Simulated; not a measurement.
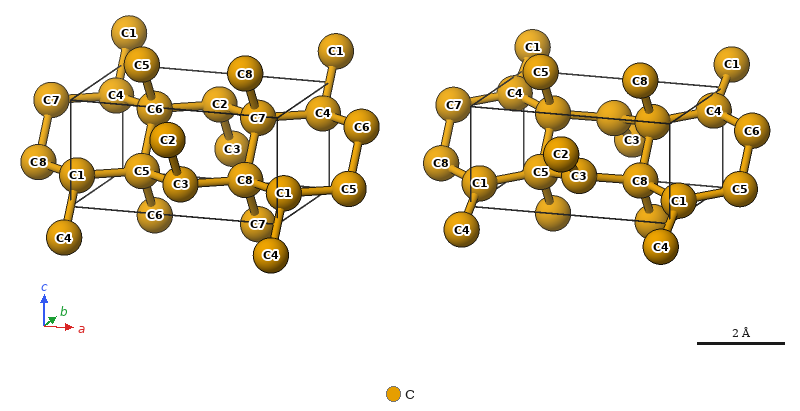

Two geometries of crystalline C (a generated structure, set up in Pmna) (coarse preliminary run), drawn at one scale. One is the start of a relaxation, the other its converged end. The picture is a ball-and-stick view of the cell of the calculation, seen slightly off an axis.

The calculation used DFT PBE, scalar-relativistic, plane waves, PAW. (plane-wave cutoff 420 eV; k-point mesh 4 × 6 × 8; occupations gaussian; smearing width 0.1 eV; no spin polarisation; cell and atoms relaxed; force threshold 0.04 eV/Å; at most 70 steps)

> Which geometry has the lower energy?

The left one is the relaxed one. The largest moves relative to the cell, 0.26 Å, are those of C1, C2, C3 and C4. C2 goes along [0 1 2]. Cell: a 4.864 → 5.051 Å (+3.8 %), b 3.641 → 3.571 Å (−1.9 %), c 2.370 → 2.525 Å (+6.5 %). Volume +8.5 %. Among the contacts that change: C1–C4 1.997 → 1.546 Å, C1–C5 1.456 → 1.546 Å, C1–C4 (another image) 1.473 → 1.546 Å. New near contacts form: C1–C4 (2.00 → 1.55 Å), C2–C3 (2.00 → 1.55 Å). Bond angles that change, for instance: C3–C2–C6 121.3° → 109.5°, C2–C6–C5 101.8° → 109.5°, C2–C6–C4 115.4° → 109.5°. The space group (tolerance 0.01 Å) goes from Pmna (No. 53) to Fd-3m (No. 227). The energy falls by 733 meV per atom in 5 accepted moves (7 points after the start). Largest force component: 5.9 eV/Å at the start, 0.0014 eV/Å at the end. Pressure: 66.45 GPa at the start and 0.13 GPa at the end. The SCF was repeated twice at an unchanged geometry on a basis and grid sized afresh for the cell, which shifted the energy by 4.9 meV per atom at most. The run took 31 s on 1 thread of Arm Neoverse V1, on a shared host, peak memory 0.33 GiB.
